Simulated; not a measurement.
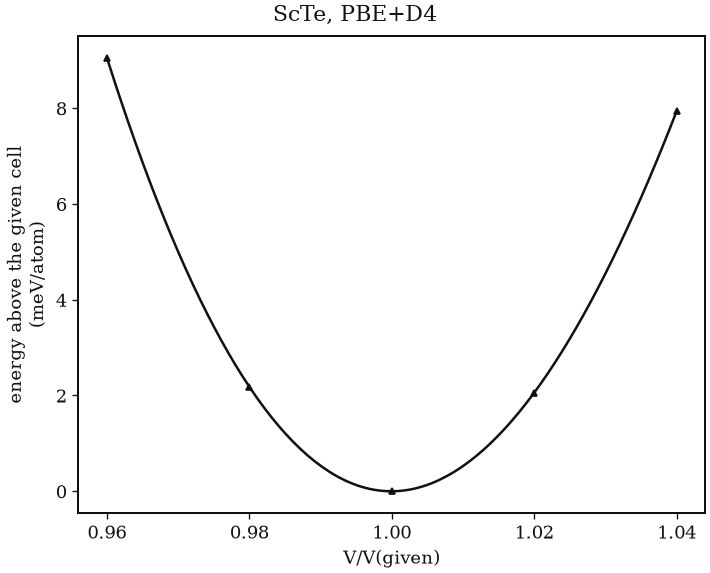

Caption: Energy above the given cell against V/V(given) for ScTe, space group P6_3/mmc (No. 194) (cell built by us, not taken from a database).

V(given) is 24.78 Å³/atom.

The energy above the given cell is 9.05 meV/atom at V/V(given) 0.96 and 7.94 meV/atom at 1.04; the lowest computed point is at V/V(given) 1.00 (0.00 meV/atom), and no other minimum shows. The bulk modulus is 68.4 GPa. The bulk modulus pressure slope is 4.14. The gap on the k mesh is 0 eV.

Calculation: plane-wave density functional theory, PAW datasets, Gaussian smearing 0.05 eV: equation of state, the given zero-pressure cell scaled in volume with shape and atoms relaxed (as far as symmetry leaves them free). Level: PBE with D4, no spin polarisation. The state reached is without moments.

exact exchange fraction 0; fraction rule fixed; exchange screening 0 1/Å; wave cutoff 420 eV; k mesh 6×6×4.

Cell as given: a = 3.934 Å, b = 3.934 Å, c = 7.398 Å, α = 90.00°, β = 90.00°, γ = 120.00°; 4 atoms.

Limits of the calculation: no spin-orbit coupling, which matters for these elements.

Cost: 5 of the runs behind this (inputs of 4 atoms) took 3 to 5.3 s of wall time each (median 4.2 s), on 4 threads of Arm Neoverse V1. Launch command: `dft run input.yaml --threads 4 --pin off --max-ram 8192MiB --backend cpu --events-out ev --progress --plain --runs-dir out`. The hosts were shared with other jobs. The program was a development build.
